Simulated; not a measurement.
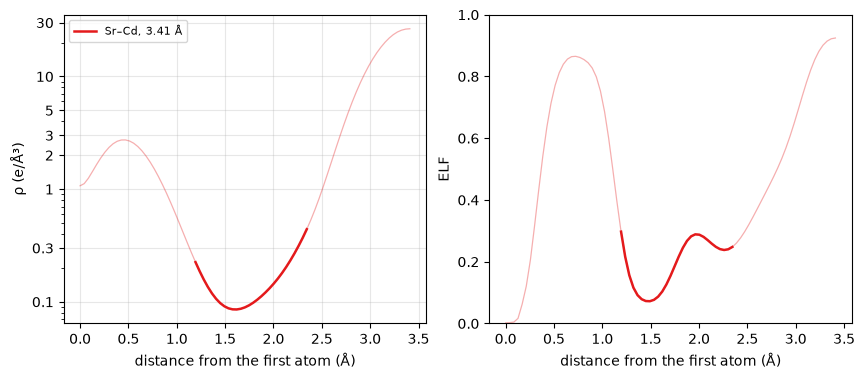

Figure 1: SrCd. Valence electron density and electron localisation function along straight lines between neighbouring atoms. Thin, pale parts lie inside the atomic spheres.

Space group Fm-3m; a structure generated by program, which may or may not match a known phase.

Theory: DFT PBE, scalar-relativistic, plane waves, PAW.

In a PAW calculation such maps are meaningful between the atoms, not at the nuclei.

Input file:

```
crystal:
  lattice:
    - [0.0, 3.4099464985, 3.4099464985]
    - [3.4099464985, 0.0, 3.4099464985]
    - [3.4099464985, 3.4099464985, 0.0]
  atoms:
    - { symbol: Sr, position: [0.0, 0.0, 0.0] }
    - { symbol: Cd, position: [0.5, 0.5, 0.5] }
basis:
  ecutwfc: 420
kpoints:
  mp_grid: { grid: [14, 14, 14] }
hamiltonian:
  xc: pbe
scf:
  occupations: { method: gaussian, width: 0.1 }
output:
  forces: true
  stress: true
  eigenvalues: true
  write_density: true
  write_potential: true
  elf: true
  volumetric_format: npy
relax:
  adjacent_minimum: "off"
  f_tol: 0.01
  max_steps: 80
  cell: { stress_tol: 0.05 }
```

Command:

```sh
dft run input.yaml --threads 1 --pin off --max-ram 2048MiB --backend cpu --events-out ev --progress --plain --runs-dir out
```

Below, planes, directions and counts refer to the conventional cell (a = 6.82 Å, b = 6.82 Å, c = 6.82 Å, α = 90.00°, β = 90.00°, γ = 90.00°).

The fields are those of the relaxed geometry.

What can be read from the curves?

Sr–Cd (3.41 Å): ρ at the midpoint is about 0.09 e/Å³; the ELF is about 0.15 at the midpoint; no localised pair shows between them.

Time and hardware: the PBE cell relaxation behind this (2 atoms in its input) took 23 s on one thread of Arm Neoverse V1, with a peak memory of 0.44 GiB. The host was shared, so the time is rough. The program was a development build.
